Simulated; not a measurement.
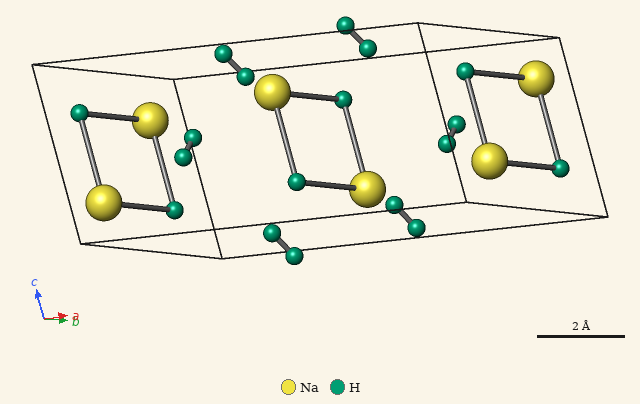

Lattice vibrations of solid NaH3 (a generated structure), space group C2/c (No. 15), at the zone centre. The picture is a ball-and-stick view of the conventional cell (2 times the calculation's cell), seen from a free direction. Lengths and directions refer to the drawn axes.

The calculation used an electronic-structure code, DFT PBE, scalar-relativistic, plane waves, PAW.

Input
```yaml
crystal:
  lattice:
    - [6.3452993998, -2.2869553617, -0.0313716655]
    - [6.3452993998, 2.2869553617, -0.0313716655]
    - [-1.5812269186, 0.0, 4.2890243899]
  atoms:
    - { symbol: Na, position: [0.2498862454, 0.7501137546, 0.75] }
    - { symbol: Na, position: [0.7501137546, 0.2498862454, 0.25] }
    - { symbol: H, position: [0.5558786617, 0.942915342, 0.0592855216] }
    - { symbol: H, position: [0.749929496, 0.250070504, 0.75] }
    - { symbol: H, position: [0.057084658, 0.4441213383, 0.4407144784] }
    - { symbol: H, position: [0.942915342, 0.5558786617, 0.5592855216] }
    - { symbol: H, position: [0.4441213383, 0.057084658, 0.9407144784] }
    - { symbol: H, position: [0.250070504, 0.749929496, 0.25] }
basis:
  ecutwfc: 420
kpoints:
  mp_grid: { grid: [6, 6, 6] }
hamiltonian:
  xc: pbe
scf:
  occupations: { method: fixed }
output:
  eigenvalues: true
phonons:
  method: dfpt
  dielectric: true
  rigid_motions: translations
  eigenvectors: true
  qmesh: [2, 2, 2]
  temperatures: { t_max: 1000, t_step: 100 }
  qpath:
    path:
      - [[0.0, 0.0, 0.0], [-0.28702389, 0.28702389, 0.0]]
      - [[-0.71297611, -0.28702389, 0.0], [-0.5, -0.5, 0.0], [0.0, 0.0, 0.0], [-0.5, -0.5, 0.5], [-0.74900746, -0.25099254, 0.5]]
      - [[-0.25099254, 0.25099254, 0.5], [0.0, 0.0, 0.5], [0.0, 0.0, 0.0]]
      - [[-0.5, 0.0, 0.5], [0.0, 0.0, 0.0], [-0.5, 0.0, 0.0]]
    npoints: 8
```

Command:
```bash
dft run input.yaml --threads 4 --pin off --max-ram 8192MiB --backend cpu --events-out ev --progress --plain --runs-dir out
```

Frequencies are those without the non-analytic (LO–TO) term.

Question: List the optical modes.

Answer: The calculation's cell holds 8 atoms, so there are 21 optical modes, in 17 levels when close ones are counted together. One level is unstable (imaginary frequency).

```tsv
level	symmetry	frequency (cm⁻¹)	activity
1	B_g	151i	Raman-active
2	B_g	55	Raman-active
3	two close modes	84	not assigned
4	A_g	95	Raman-active
5	A_u	117	infrared-active
6	B_u	122	infrared-active
7	A_u	170	infrared-active
8	B_u	171	infrared-active
9	two close modes	193	not assigned
10	B_g	318	Raman-active
11	A_g	339	Raman-active
12	B_g	340	Raman-active
13	B_u	514	infrared-active
14	A_u	674	infrared-active
15	B_u	676	infrared-active
16	two close modes	908	not assigned
17	two close modes	4276	not assigned
```

The displacement patterns, 6 of the levels:

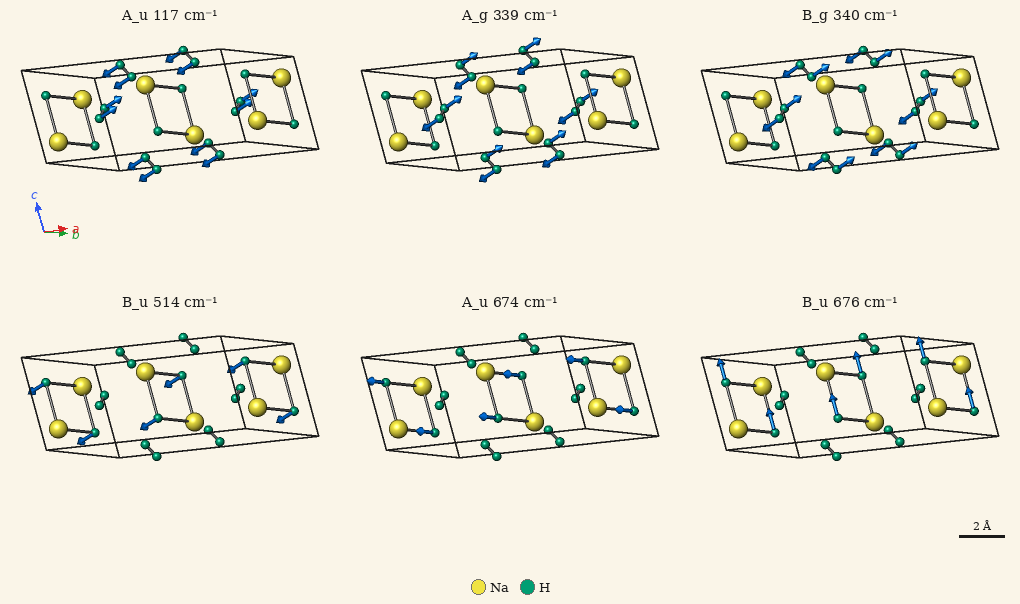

The PBE phonon run behind this took 6.5 min of wall time on 4 threads of Arm Neoverse V1, with a peak memory of 1.2 GiB. The host was shared, and the program was a development build.
